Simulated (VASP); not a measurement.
**Molecular dynamics, with input and output: SiO2 (part 5 of 6)**

SiO2 (disordered cell, 24 atoms in the cell); Kohn-Sham DFT of a periodic cell, PBE, VASP PAW PBE potentials, recommended, no spin polarisation (VASP 6.6.1); cutoff 520 eV, 1×1×1 k-mesh, fermi-dirac of 0.1293 eV. It belongs to a series of runs on one base structure; here: Langevin dynamics at 1500 K from the last frame before.

Geometry of the input (Å; fractional positions):
```
7.3166  0.0184  -0.3035
0.0184  7.3674  -0.1003
-0.3035  -0.1003  6.9127
Si 0.3836  0.3404  0.9845
Si 0.9520  0.1657  0.7291
Si 0.3497  0.0968  0.6197
Si 0.4958  0.6466  0.6779
Si 0.8493  0.7963  0.8055
Si 0.0836  0.7569  0.4653
Si 0.5991  0.3572  0.4072
Si 0.0565  0.6143  0.0294
O  0.4583  0.8722  0.6623
O  0.1578  0.9859  0.5623
O  0.0728  0.7680  0.8860
O  0.1931  0.4491  0.0779
O  0.5131  0.4503  0.1835
O  0.4548  0.2308  0.4749
O  0.2049  0.5720  0.5231
O  0.5812  0.5627  0.4989
O  0.8328  0.3207  0.6326
O  0.1720  0.2357  0.8396
O  0.8381  0.0405  0.8542
O  0.8894  0.8027  0.5570
O  0.0449  0.7579  0.2289
O  0.3879  0.5486  0.8392
O  0.4723  0.1312  0.8569
O  0.7144  0.6368  0.8401
```

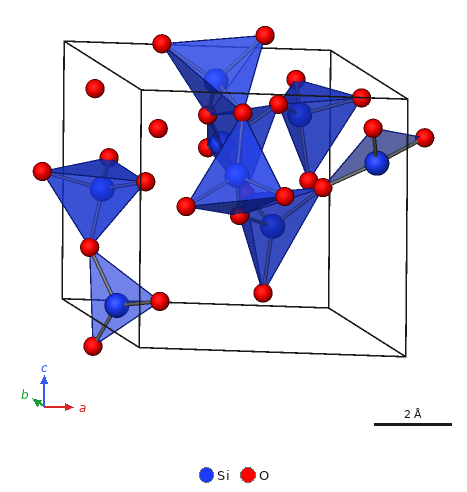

**Figure 1.** The geometry at step 13 of the log (polyhedral view of the cell of the calculation, seen slightly off an axis; polyhedra are completed across the faces of the cell).

## Parts of OUTCAR, continued
```
 Free energy of the ion-electron system (eV)
  ---------------------------------------------------
  ext. energy  EPLUGINS =         0.00000000
  ---------------------------------------------------
  free energy    TOTEN  =      -176.78646981 eV

  energy without entropy =     -176.78562974  energy(sigma->0) =     -176.78604978

 E-fermi :   2.3840     XC(G=0):  -8.0781     alpha+bet : -8.3817

 val. band max:        1.2545464532   @ k =   0.0000   0.0000   0.0000
 cond. band min:       3.5091795761   @ k =   0.0000   0.0000   0.0000
 fundamental gap:      2.2546331229
 Fermi energy:         2.3839586631

 k-point     1 :       0.0000    0.0000    0.0000
  band No.  band energies     occupation
      1     -19.8872      2.00000
      2     -19.3244      2.00000
      3     -19.2266      2.00000
      4     -18.8547      2.00000
      5     -18.4903      2.00000
      6     -18.4801      2.00000
      7     -18.2103      2.00000
      8     -18.1338      2.00000
      9     -18.0036      2.00000
     10     -17.8701      2.00000
     11     -17.6176      2.00000
     12     -17.5020      2.00000
     13     -16.9946      2.00000
     14     -16.6815      2.00000
     15     -15.9777      2.00000
     16     -14.9327      2.00000
     17      -8.8393      2.00000
     18      -8.4479      2.00000
     19      -8.1584      2.00000
     20      -7.7511      2.00000
     21      -7.3999      2.00000
     22      -6.8117      2.00000
     23      -6.4946      2.00000
     24      -5.9499      2.00000
     25      -5.8299      2.00000
     26      -5.5153      2.00000
     27      -5.4073      2.00000
     28      -5.0587      2.00000
     29      -4.9049      2.00000
     30      -4.7027      2.00000
     31      -4.4572      2.00000
     32      -4.1636      2.00000
     33      -3.9403      2.00000
     34      -3.7419      2.00000
     35      -3.4888      2.00000
     36      -3.2991      2.00000
     37      -3.2708      2.00000
     38      -3.1528      2.00000
     39      -2.9152      2.00000
     40      -2.7058      2.00000
     41      -2.5903      2.00000
     42      -2.4742      2.00000
     43      -2.3267      2.00000
     44      -2.2233      2.00000
     45      -2.1298      2.00000
     46      -2.0624      2.00000
     47      -1.7906      2.00000
     48      -1.7453      2.00000
     49      -1.6748      2.00000
     50      -1.5802      2.00000
     51      -1.4616      2.00000
     52      -1.3383      2.00000
     53      -1.2523      2.00000
     54      -1.1797      2.00000
     55      -1.1132      2.00000
     56      -0.8641      2.00000
     57      -0.6559      2.00000
     58      -0.5288      2.00000
     59      -0.3670      2.00000
     60      -0.1893      2.00000
     61       0.1983      2.00000
     62       0.2606      2.00000
     63       0.8103      1.99999
     64       1.2545      1.99968
     65       3.5092      0.00033
     66       5.0107      0.00000
     67       5.0839      0.00000
     68       6.0119      0.00000
     69       6.3162      0.00000
     70       6.7135      0.00000
     71       7.4263      0.00000
     72       7.4427      0.00000
     73       7.8359      0.00000
     74       7.9687      0.00000
     75       8.2974      0.00000
     76       8.3425      0.00000
 [bands above 76 left out]

------------------------ aborting loop because EDIFF is reached ----------------------------------------

  FORCE on cell =-STRESS in cart. coord.  units (eV):
  Direction    XX          YY          ZZ          XY          YZ          ZX
  --------------------------------------------------------------------------------------
  -------------------------------------------------------------------------------------
  Total        9.0426087    -15.1279997     -2.9751730     11.3597296      4.5937242     -7.3096816
  in kB       38.9595083    -65.1780310    -12.8183450     48.9426773     19.7917705    -31.4933014
  external PRESSURE =     -13.0122892 kB  Pullay stress =       0.0000000 kB

 VOLUME and BASIS-vectors are now :
 -----------------------------------------------------------------------------
  energy-cutoff  :      520.00
  volume of cell :      371.87
      direct lattice vectors                 reciprocal lattice vectors
     7.316587000  0.018381000 -0.303548000     0.136925694 -0.000259832  0.006008859
     0.018381000  7.367389000 -0.100277000    -0.000259832  0.135760595  0.001957959
    -0.303548000 -0.100277000  6.912704000     0.006008859  0.001957959  0.144953453

 POSITION                                       TOTAL-FORCE (eV/Angst)
 -----------------------------------------------------------------------------------
      3.27098      2.64008     -0.12676        -1.566799     -3.426484      5.330205
      6.78524      1.50616      4.47228        -0.214081     -1.489574      1.477121
      2.53866      0.54053      4.59151         3.822150      0.058841      1.607304
      3.26236      4.65852      4.55726         4.631648      1.654747      0.414034
      6.06230      5.92096      5.08449        -0.765471     -2.918076      0.152842
      0.67346      5.80267      3.36882         0.577967      0.194475     -1.509297
      4.20545      2.47571      2.82759        -0.117516      1.058198      2.099940
      1.02666      4.74554      0.39490         0.998820     -1.075791      0.782775
      3.28028      6.38252      4.81756         1.147911      0.173323     -0.732676
      1.21414     -0.00293      4.01146        -5.311825     -2.357618     -2.442912
      0.18078      5.04205      5.88739         1.171914      0.906838      0.446836
      2.12095      3.57498      0.75316        -2.538561      1.009242     -0.099827
      4.15912      2.25582      1.29383        -0.261644     -0.046711     -4.342887
      2.89738      1.76298      3.51348         0.757738     -1.734679      0.888840
      1.86219      4.72190      3.76840        -3.673589      0.386966     -1.341682
      4.19072      4.04262      3.25806        -0.773189     -0.010423      0.674491
      5.58816      1.78704      3.40864         1.218334     -0.591803      0.700351
      0.66844      2.43245      5.15026        -1.727022     -1.021508     -0.196585
      6.30184      0.14085      5.53812         0.251232      2.268444     -1.242583
      6.38524      5.91610      3.39996         0.998435     -0.516399      0.851462
      0.47527      5.69244      1.56688         1.054538     -0.256715      2.110867
      3.35642      3.62664      5.85767        -1.424435      2.171871     -4.132512
      2.73746      1.06368      6.13082        -0.099311      0.745212      0.444315
      5.12106      4.65171      5.63876         1.833736      4.815346     -1.931215
 -----------------------------------------------------------------------------------
    total drift:                               -0.009021     -0.002276      0.009205

  FREE ENERGIE OF THE ION-ELECTRON SYSTEM (eV)
  ---------------------------------------------------
  free  energy   TOTEN  =      -176.7864698113 eV

  energy  without entropy=     -176.7856297431  energy(sigma->0) =     -176.78604978

  ENERGY OF THE ELECTRON-ION-THERMOSTAT SYSTEM (eV)
  ---------------------------------------------------
% ion-electron   TOTEN  =      -176.786470  see above
  kinetic energy EKIN   =         5.023464
  kin. lattice  EKIN_LAT=         0.000000  (temperature 1619.29 K)
  nose potential ES     =         0.000000
  nose kinetic   EPS    =         0.000000
  ---------------------------------------------------
  total energy   ETOTAL =      -171.763005 eV
```

## CONTCAR
```
SiO2
   1.00000000000000
     7.3165870000000002    0.0183810000000000   -0.3035480000000000
     0.0183810000000000    7.3673890000000002   -0.1002770000000000
    -0.3035480000000000   -0.1002770000000000    6.9127039999999997
  Si              O
     8    16
Direct
     0.4464336263166163    0.3573208546206333    1.0064496951933897
     0.9555560663756825    0.2114703861453707    0.6919924073681583
     0.3750567264909060    0.0817131070155420    0.6818680597525838
     0.4728741520857231    0.6405191136118678    0.6893147563773115
     0.8590978749232174    0.8122125013210556    0.7850345397441300
     0.1109493227188700    0.7941955066590373    0.5037297034571736
     0.5921820401822310    0.3405470226591071    0.4399869369393227
     0.1417160817619228    0.6447632994154440    0.0727026280760108
     0.4764436568922517    0.8750749297841205    0.7305290209255483
     0.1903526811502854    1.0071409358731604    0.5887654211618596
     0.0588192889888612    0.6959915920426988    0.8643559336319703
     0.2940090377518741    0.4862649269653432    0.1289171495260933
     0.5766789039337320    0.3077034741220219    0.2169534359125024
     0.4173794356469815    0.2454701034405168    0.5301528088575966
     0.2763992301811051    0.6479422984437294    0.5666779390442426
     0.5923441392090452    0.5541186394979225    0.5053634717873253
     0.7851808527380412    0.2478321182997834    0.5311709104239856
     0.1218417276362049    0.3401414018801298    0.7553275807551043
     0.8961250458622873    0.0283273995144016    0.8409126967045440
     0.8931963337449437    0.8081705928768587    0.5427879416849356
     0.0730128045293845    0.7757534492636686    0.2411256508695043
     0.4938353619870933    0.5029522314930536    0.8763586422550467
     0.4113915630396507    0.1556990325680464    0.9072155628534266
     0.7338786994677198    0.6412288590323461    0.8572376391722905

 -0.61862909E-02 -0.40269543E-02  0.11250790E-01
  0.74516268E-02  0.14235578E-02  0.15332376E-02
  0.51753008E-02 -0.66039906E-02 -0.15880446E-03
 -0.39232267E-02 -0.90064225E-02  0.49296281E-02
  0.13213260E-01  0.76736385E-02  0.15105602E-01
  0.66783411E-02 -0.46170407E-03 -0.51002122E-02
  0.20442692E-02  0.28022698E-02  0.12082245E-02
  0.21477366E-02 -0.47834467E-02 -0.76916240E-02
 -0.87065288E-02  0.62715801E-02  0.16210036E-02
 -0.44594014E-03  0.21357297E-01 -0.44536203E-02
 -0.89143330E-02 -0.37642649E-02  0.19523977E-02
  0.47069607E-02 -0.66651173E-02 -0.75446939E-02
  0.90544221E-02  0.78049076E-02  0.93492860E-02
  0.35019689E-02 -0.87219464E-02  0.86809694E-02
  0.61903917E-02 -0.32109280E-02  0.79277258E-03
  0.10313036E-01 -0.91930541E-03  0.88824166E-02
  0.10809152E-01 -0.40561079E-02  0.13573060E-03
  0.26779560E-02  0.50545606E-02  0.52057879E-02
  0.33894970E-02 -0.75727951E-02  0.41993467E-02
 -0.14645016E-01 -0.14248672E-01  0.11976218E-01
  0.10787086E-01 -0.13094154E-02  0.86705317E-02
 -0.50727923E-02 -0.87122407E-02  0.10449195E-01
 -0.10738068E-01  0.19657760E-01  0.17185910E-01
  0.14333951E-01 -0.13605842E-01  0.37760227E-02

           1
   2.00000000000000
  0.10000000E+01  0.00000000E+00  0.00000000E+00  0.00000000E+00
  0.44487680E+00  0.35627472E+00  0.96212626E-02
  0.95761439E+00  0.21185904E+00  0.69253203E+00
  0.37647551E+00  0.79916672E-01  0.68185836E+00
  0.47186369E+00  0.63809502E+00  0.69066147E+00
  0.86289389E+00  0.81434834E+00  0.78960260E+00
  0.11271714E+00  0.79404670E+00  0.50232957E+00
  0.59275493E+00  0.34131157E+00  0.44037275E+00
  0.14221429E+00  0.64343326E+00  0.70479852E-01
  0.47407558E+00  0.87678867E+00  0.73091889E+00
  0.19016594E+00  0.12922686E-01  0.58755256E+00
  0.56403506E-01  0.69498179E+00  0.86480008E+00
  0.29521084E+00  0.48442322E+00  0.12676036E+00
  0.57926677E+00  0.30985458E+00  0.21980324E+00
  0.41844731E+00  0.24313408E+00  0.53267741E+00
  0.27810567E+00  0.64707035E+00  0.56696959E+00
  0.59527560E+00  0.55389845E+00  0.50805888E+00
  0.78814469E+00  0.24672571E+00  0.53132428E+00
  0.12263502E+00  0.34153282E+00  0.75688875E+00
  0.89710767E+00  0.26285908E-01  0.84214120E+00
  0.88933711E+00  0.80435628E+00  0.54602813E+00
  0.76071743E-01  0.77542626E+00  0.24376381E+00
  0.49257627E+00  0.50063023E+00  0.87929286E+00
  0.40864725E+00  0.16110941E+00  0.91214581E+00
  0.73785652E+00  0.63754192E+00  0.85845132E+00
  0.00000000E+00  0.00000000E+00  0.00000000E+00
  0.00000000E+00  0.00000000E+00  0.00000000E+00
  0.00000000E+00  0.00000000E+00  0.00000000E+00
  0.00000000E+00  0.00000000E+00  0.00000000E+00
  0.00000000E+00  0.00000000E+00  0.00000000E+00
  0.00000000E+00  0.00000000E+00  0.00000000E+00
  0.00000000E+00  0.00000000E+00  0.00000000E+00
  0.00000000E+00  0.00000000E+00  0.00000000E+00
  0.00000000E+00  0.00000000E+00  0.00000000E+00
  0.00000000E+00  0.00000000E+00  0.00000000E+00
  0.00000000E+00  0.00000000E+00  0.00000000E+00
  0.00000000E+00  0.00000000E+00  0.00000000E+00
  0.00000000E+00  0.00000000E+00  0.00000000E+00
  0.00000000E+00  0.00000000E+00  0.00000000E+00
  0.00000000E+00  0.00000000E+00  0.00000000E+00
  0.00000000E+00  0.00000000E+00  0.00000000E+00
  0.00000000E+00  0.00000000E+00  0.00000000E+00
  0.00000000E+00  0.00000000E+00  0.00000000E+00
  0.00000000E+00  0.00000000E+00  0.00000000E+00
  0.00000000E+00  0.00000000E+00  0.00000000E+00
  0.00000000E+00  0.00000000E+00  0.00000000E+00
  0.00000000E+00  0.00000000E+00  0.00000000E+00
  0.00000000E+00  0.00000000E+00  0.00000000E+00
  0.00000000E+00  0.00000000E+00  0.00000000E+00
  0.00000000E+00  0.00000000E+00  0.00000000E+00
  0.00000000E+00  0.00000000E+00  0.00000000E+00
  0.00000000E+00  0.00000000E+00  0.00000000E+00
  0.00000000E+00  0.00000000E+00  0.00000000E+00
  0.00000000E+00  0.00000000E+00  0.00000000E+00
  0.00000000E+00  0.00000000E+00  0.00000000E+00
  0.00000000E+00  0.00000000E+00  0.00000000E+00
  0.00000000E+00  0.00000000E+00  0.00000000E+00
  0.00000000E+00  0.00000000E+00  0.00000000E+00
  0.00000000E+00  0.00000000E+00  0.00000000E+00
  0.00000000E+00  0.00000000E+00  0.00000000E+00
  0.00000000E+00  0.00000000E+00  0.00000000E+00
  0.00000000E+00  0.00000000E+00  0.00000000E+00
  0.00000000E+00  0.00000000E+00  0.00000000E+00
  0.00000000E+00  0.00000000E+00  0.00000000E+00
  0.00000000E+00  0.00000000E+00  0.00000000E+00
  0.00000000E+00  0.00000000E+00  0.00000000E+00
  0.00000000E+00  0.00000000E+00  0.00000000E+00
  0.00000000E+00  0.00000000E+00  0.00000000E+00
  0.00000000E+00  0.00000000E+00  0.00000000E+00
  0.00000000E+00  0.00000000E+00  0.00000000E+00
  0.00000000E+00  0.00000000E+00  0.00000000E+00
  0.00000000E+00  0.00000000E+00  0.00000000E+00
  0.00000000E+00  0.00000000E+00  0.00000000E+00
```

## Trajectory as extended XYZ (Å, eV, eV/Å), 4 of the 40 frames kept, from step=0 to step=39
```
24
Lattice="7.3166 0.0184 -0.3035 0.0184 7.3674 -0.1003 -0.3035 -0.1003 6.9127" Properties=species:S:1:pos:R:3:forces:R:3 step=0 energy=-168.59586 temperature=1600.6
Si    2.5142    2.4165    6.6550   -0.8717   2.2428  -3.5320
Si    6.7468    1.1650    4.7345    4.6006   1.1795   1.1417
Si    2.3723    0.6574    4.1683    2.8754  -3.0156   5.2536
Si    3.4334    4.7052    4.4706   -2.4920   3.0262   2.4428
Si    5.9841    5.8015    5.2303    1.8079   4.4666  -4.5541
Si    0.4846    5.5309    3.1149    1.0041  -1.1504   1.4971
Si    4.2665    2.6020    2.5972    1.4106   5.0985  -0.8919
Si    0.4159    4.5235    0.1242    2.9792  -1.2752   5.7025
O     3.1682    6.3676    4.3515    0.8203  -1.0496  -1.2635
O     1.0020    7.2097    3.7405   -1.4379   1.0135  -1.3813
O     0.2777    5.5707    6.0253   -1.1930   1.0338  -2.4372
O     1.3977    3.3048    0.4347   -1.4307   0.7199   1.3894
O     3.7064    3.3082    1.0676    1.3801  -4.4296  -0.3063
O     3.1873    1.6610    3.1215   -3.1472  -3.8491   1.3067
O     1.3508    4.1655    3.4962   -0.5301   2.7847  -0.3991
O     4.1111    4.1063    3.2160    1.4851  -1.5190  -1.5495
O     5.9073    2.3150    4.0880   -1.3999   0.4601  -3.1504
O     1.0077    1.6553    5.7283   -2.9644  -1.6915  -3.2982
O     5.8737    0.2284    5.6467   -0.4041  -4.1533   0.4954
O     6.3528    5.8745    3.5000   -1.5373  -0.5079   1.9619
O     0.2729    5.5619    1.4926   -0.6485  -1.2342  -1.2507
O     2.5935    3.9647    5.6287    0.4417  -2.6332   0.9874
O     3.1978    0.8891    5.7671   -0.9824   3.6002   0.8935
O     4.9839    4.6206    5.5266    0.2409   0.8778   0.9280
24
Lattice="7.3166 0.0184 -0.3035 0.0184 7.3674 -0.1003 -0.3035 -0.1003 6.9127" Properties=species:S:1:pos:R:3:forces:R:3 step=13 energy=-174.27922 temperature=2323.8
Si    2.5516    2.6548    6.6106   -0.2181  -0.4438   2.1688
Si    6.6490    1.2696    4.6405    3.4904   2.4753  -0.2104
Si    2.6100    0.5105    4.4888   -2.2961  -0.3265  -0.1509
Si    3.4340    4.8321    4.5140   -0.5998   1.8166   2.6814
Si    5.9049    6.0724    5.0247    1.2024  -1.4337  -1.7481
Si    0.4652    5.6520    3.1591    1.1672  -0.0007   3.4906
Si    4.2685    2.5927    2.7186   -4.0028  -2.3371  -0.3051
Si    0.7298    4.6852    0.2290   -0.0227  -0.9118   6.5535
O     3.5483    6.4876    4.0821   -0.7251  -0.6651   2.2844
O     1.0782    7.2183    3.6925   -0.1961  -0.5074   0.7355
O     0.0474    5.3399    5.9067   -0.2941   1.3620  -2.2765
O     1.4915    3.3106    0.5927    0.3410   1.2322  -0.3615
O     4.0409    2.4203    0.9677    0.4673   1.8305   3.0289
O     2.9895    1.4033    3.2448    2.5570   3.3337  -1.8437
O     1.2536    4.3300    3.6009    1.0197   1.9733   0.2322
O     3.9315    4.0847    3.2937    2.1785  -3.4012  -5.0622
O     5.4234    2.0180    3.8540    1.0369  -0.1656  -1.4919
O     0.7575    1.7449    5.5193   -2.6110   0.7776  -1.7913
O     6.2003    0.2534    5.7737   -2.6069  -3.0871  -0.5254
O     6.1730    5.8557    3.3012   -0.3795   1.3571   3.2990
O     0.1434    5.4754    1.6347    0.7389  -1.0808  -6.8268
O     2.6984    3.7670    5.4822    0.1220   0.9069   1.5927
O     2.9072    1.2385    6.0169    1.2403  -4.2089  -2.9127
O     4.9495    4.8625    5.5413   -1.5961   1.4979  -0.5577
24
Lattice="7.3166 0.0184 -0.3035 0.0184 7.3674 -0.1003 -0.3035 -0.1003 6.9127" Properties=species:S:1:pos:R:3:forces:R:3 step=26 energy=-175.56279 temperature=1951.3
Si    3.1729    2.5399   -0.0867   -1.3766   2.7455  -1.8054
Si    6.6199    1.3616    4.6073    0.4026   0.5156  -0.8403
Si    2.6465    0.5459    4.5209   -2.9434   1.8806   0.7330
Si    3.4998    4.9212    4.5150   -3.1759  -2.5077  -0.6365
Si    5.9666    5.9919    4.9165   -0.1835  -2.3742   3.1842
Si    0.5308    5.7526    3.1885   -0.5962   3.5757   3.7712
Si    4.0830    2.4929    2.7392    1.2449  -0.5483   2.5347
Si    0.9373    4.8526    0.4836    0.1095  -2.3860  -0.8289
O     3.5947    6.6916    4.4826    1.8489  -6.3591  -0.9445
O     1.2643    7.2961    3.8870   -3.6286  -2.9949  -1.7611
O     0.0882    5.2301    5.9854   -0.5919   0.0250   0.0704
O     1.8467    3.4935    0.7137   -0.9307   1.2336   0.4541
O     4.0930    2.0425    1.1934    0.3760   1.8287  -0.8560
O     2.9800    1.5074    3.3299   -0.4131   1.3937  -0.7978
O     1.4486    4.5864    3.6561    1.7763   0.1596   0.4476
O     3.9669    4.0691    3.1057    0.0100   0.4106   0.2085
O     5.4021    1.7982    3.6216    0.7795   0.6944  -0.4324
O     0.6574    2.0583    5.1652   -1.1855   0.4164   0.5175
O     6.1812    0.1030    5.5372   -0.2666   2.0896   1.3081
O     6.0687    6.1349    3.3574    3.6289  -1.4759  -2.3759
O     0.1011    5.6435    1.6476    1.1280  -0.4654  -2.5257
O     2.8984    3.5743    5.6066    1.0106   0.8725  -0.1073
O     2.9934    1.0283    6.0590   -1.1567   0.0082  -0.0216
O     4.7902    4.9336    5.4653    4.1381   1.2666   0.6889
```

Run time: the PBE dynamics run behind this (24 atoms in its input) took 18 min of wall time on one MPI rank of Intel Xeon Platinum 8488C (Sapphire Rapids). Command: `mpirun -np 1 vasp_gam > vasp.out`. The host was shared with other jobs, which can slow a run.
